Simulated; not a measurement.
**Pd: 6 runs along one coordinate**

System: Pd (Pm-3m, 1 atom in the cell).
Method: DFT, RPBE, plane waves (420 eV) with PAW, scalar-relativistic, spin-polarised.

The 6 runs differ only in the geometry, by an even scaling of the cell at fixed fractional positions.

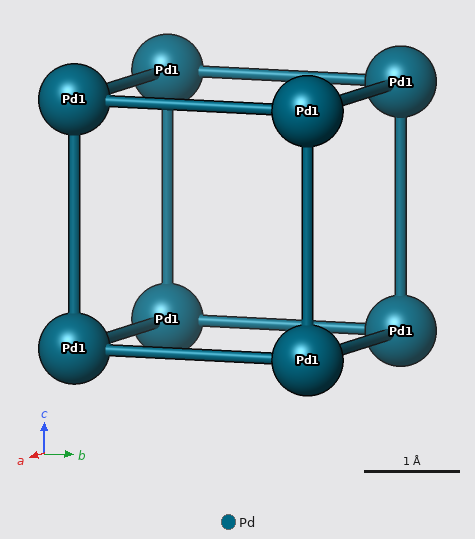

Figure 1. The structure of run 4 (ball-and-stick view of the cell of the calculation, seen slightly off an axis; atoms are numbered from 1 in the order of the input).

### Input of run 4
```yaml
crystal:
  lattice:
    - [2.6434871807, 0.0, 0.0]
    - [0.0, 2.6434871807, 0.0]
    - [0.0, 0.0, 2.6434871807]
  atoms:
    - { symbol: Pd, position: [0.0, 0.0, 0.0], spin: 0.5 }
hamiltonian:
  xc: rpbe
  pseudopotentials:
    kind: paw
    paw:
      Pd: "pseudopotentials/Pd.paw"
basis:
  ecutwfc: 420
  fft_grid_basis: typed
kpoints:
  mp_grid: { grid: [13, 13, 13], shift: [0, 0, 0] }
magnetization:
  spin_polarized: true
scf:
  occupations: { method: fermi_dirac, width: 0.05 }
  lower_state_search: "off"
output:
  stress: true
```

Command:
```bash
dft run input.yaml --threads 2 --pin off --max-ram 5120MiB --backend cpu --events-out ev --progress --plain --runs-dir out
```

Run 2 differs from it as follows:
```diff
-    - [2.6434871807, 0.0, 0.0]
-    - [0.0, 2.6434871807, 0.0]
-    - [0.0, 0.0, 2.6434871807]
+    - [2.5710260942, 0.0, 0.0]
+    - [0.0, 2.5710260942, 0.0]
+    - [0.0, 0.0, 2.5710260942]
```

### Results, with one run withheld

| run | volume per atom (Å³) | free energy per atom, from the lowest run given (meV) | pressure (GPa) |
| --- | --- | --- | --- |
| 1 | 16.256 | 112.24 | 18.78 |
| 2 | 16.995 | ? | ? |
| 3 | 17.734 | 9.83 | 4.62 |
| 4 | 18.473 | 0.00 | −0.15 |
| 5 | 19.212 | 9.52 | −3.82 |
| 6 | 20.689 | 69.45 | −8.72 |

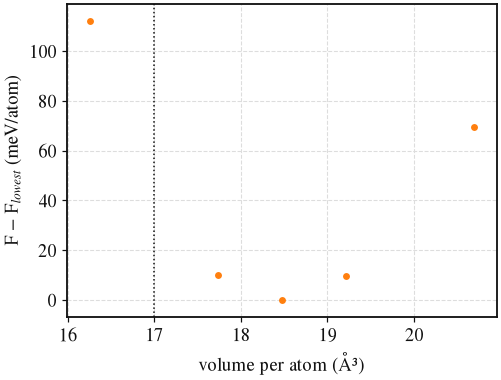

Figure 2. Free energy per atom of the runs given; the dotted line marks run 2.

What should run 2 give?

A cubic polynomial in V^(−2/3) (the Birch–Murnaghan form), fitted to the 5 runs given, misses them by at most 0.01 meV per atom. With x = V^(−2/3) − 0.14362 Å⁻², it reads F = 0.097556 + 509.05 x + 6.6641e+05 x² + 3.5893e+06 x³ (meV per atom). At run 2 it gives 44.73 meV per atom, and the run itself gives 44.78. The slope of the fit gives a pressure −dF/dV of 10.79 GPa there, and the run prints 10.80 GPa. The fit has its minimum at 18.447 Å³ per atom, where V d²F/dV² gives 105 GPa: the bulk modulus at this level, since symmetry fixes the shape and the positions.

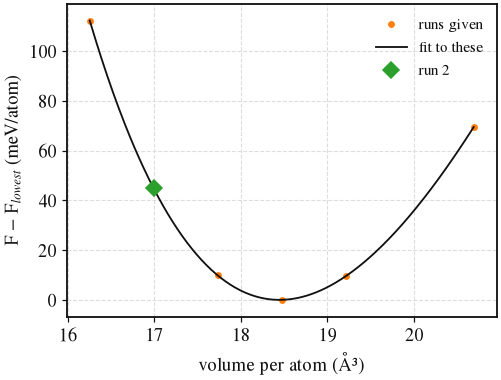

Figure 3. The fit and the withheld run.

### Output, shortened to warnings, some set-up lines, iterations and results (run 2)
```
WARN: the starting moments were not kept: the SCF closed with an absolute magnetisation of 1.2e-6 μB, where they sum to 0.5 μB in size (1 site). That is at most 0.1 of that sum. Measured as dr2_m measures the in/out step, that magnetisation stands 5.1e-13 eV from none, at or under the dr2_threshold of 1.0e-7 eV: it is no larger than a step whose dr2_m would equal this threshold. The system may …
Basis set: ecut = 420 eV, 341 PW (Γ)
Symmetry: 48 space group operations
k-points: 84 of 2197
Initial density: superposition of atomic densities (chi_scale 0.1, normalization cell)
[...]
SCF iter   1: F=—  HF=-6980.807831 eV  |F-HF|=—  |Δ(HF+E_count)|=         —  Δρ=8.18e-2 (↑8.18e-2 ↓5.19e-2)  dr2=3.08e0  dr2_m=5.26e-2  M=0.240 μB ∫|m|=0.240 μB  β_m=0.30  …
SCF iter   2: F=—  HF=-6980.291838 eV  |F-HF|=—  |Δ(HF+E_count)|=   5.16e-1  Δρ=5.02e-2 (↑5.02e-2 ↓2.93e-2)  dr2=1.02e0  dr2_m=3.49e-2  M=0.202 μB ∫|m|=0.203 μB  β_m=0.30  …
SCF iter   3: F=—  HF=-6980.055306 eV  |F-HF|=—  |Δ(HF+E_count)|=   2.37e-1  Δρ=2.03e-2 (↑1.61e-2 ↓2.03e-2)  dr2=4.67e-2  dr2_m=2.84e-2  M=0.145 μB ∫|m|=0.155 μB  β_m=0.30  …
SCF iter   4: F=—  HF=-6980.058973 eV  |F-HF|=—  |Δ(HF+E_count)|=   3.67e-3  Δρ=1.10e-2 (↑1.10e-2 ↓1.03e-2)  dr2=2.76e-4  dr2_m=1.74e-2  M=0.129 μB ∫|m|=0.139 μB  β_m=0.30  …
SCF iter   5: F=—  HF=-6980.061587 eV  |F-HF|=—  |Δ(HF+E_count)|=   2.61e-3  Δρ=8.78e-3 (↑8.60e-3 ↓8.78e-3)  dr2=1.24e-4  dr2_m=1.17e-2  M=0.112 μB ∫|m|=0.122 μB  β_m=0.30  …
[... 6 lines ...]
SCF iter  12: F=—  HF=-6980.067431 eV  |F-HF|=—  |Δ(HF+E_count)|=   1.16e-5  Δρ=2.38e-4 (↑2.38e-4 ↓1.48e-4)  dr2=2.20e-5  dr2_m=7.12e-7  M=0.001 μB ∫|m|=0.002 μB  β_m=0.68  …
SCF iter  13: F=-6980.067426 eV  HF=-6980.067426 eV  |F-HF|=2.60e-8  |Δ(HF+E_count)|=   5.35e-6  Δρ=2.12e-5 (↑2.12e-5 ↓1.77e-5)  dr2=4.18e-9  dr2_m=5.79e-8  M=-0.000 μB …
SCF iter  14: F=-6980.067426 eV  HF=-6980.067426 eV  |F-HF|=2.25e-9  |Δ(HF+E_count)|=   4.76e-8  Δρ=3.47e-6 (↑2.84e-6 ↓3.47e-6)  dr2=3.43e-11  dr2_m=1.53e-9  M=0.000 μB …
SCF iter  15: F=-6980.067426 eV  HF=-6980.067426 eV  |F-HF|=1.64e-11  |Δ(HF+E_count)|=   2.93e-9  Δρ=2.53e-7 (↑2.53e-7 ↓1.47e-7)  dr2=1.15e-12  dr2_m=4.93e-12  M=-0.000 μB …
SCF 1 converged in 15 iterations: F = -6980.067426 eV  dr2 = 1.15e-12
SCF converged after 15 iterations
Magnetization: -0.0000 μB (9.0000 up, 9.0000 down)
Absolute magnetization: 0.0000 μB (∫|ρ↑−ρ↓|, with the PAW one-centre terms)
Spin contamination: 0.0000 ħ² per cell (⟨S²⟩ above its minimum at these occupations)
Per-site moments (μB) at R_I (Å): [(-4.526383952410405e-8, 1.0605482638575001)]
Free energy (F): -6980.067426 eV
Harris-Foulkes:  -6980.067426 eV  (|F-HF|=1.64e-11)
Internal energy: -6980.056326 eV  (E = F + TS)
E sigma→0 (E₀):  -6980.061876 eV
Entropy (-TS):   -0.011099 eV (-11.099 meV/atom)
Fermi energy:    16.684099 eV
--- Per-component energies (eV) ---
  E_band       = -190.550853
  E_kinetic    = 515.403767
  E_local      = -2039.777457  (includes V_loc(G=0)·N_el)
  E_nonlocal   = 216.877922
  E_hartree    = 829.236705
  E_xc         = -168.725858
  E_vxc        = -211.287047  (∫ρ·V_xc dr)
  E_paw        = -3758.626971  (= ΣΔE_a)
  E_vpaw       = -330.241680  (= ΣTr[D̂ρ^β])
  E_aug_tail   = 0.000243  (compensation charges beyond the density's cutoff)
  E_ewald      = -2574.335835
  E_core_change = -0.108841  (= ΣΔE_core)
  E_smearing   = -0.011099  (= −TS)
  E_closure    = 0.000000  (closes the sum)
  Σ components = -6980.067426   (vs F -6980.067426, Δ=0.00e0)
--- Stress (GPa, compression-positive) ---
       10.802799       0.000000       0.000000
       -0.000000      10.802799       0.000000
        0.000000       0.000000      10.802799
  P = ⅓ Tr σ = 10.8028 GPa (108.028 kbar)
```

Warnings of the run: starting moments were lost or changed.

Run times: 6 timed runs behind this (RPBE equation of state) took 2.1 to 2.5 s of wall time each (median 2.3 s), on 2 threads of Intel Xeon 6975P-C (Granite Rapids). The hosts were shared, and the program was a development build.
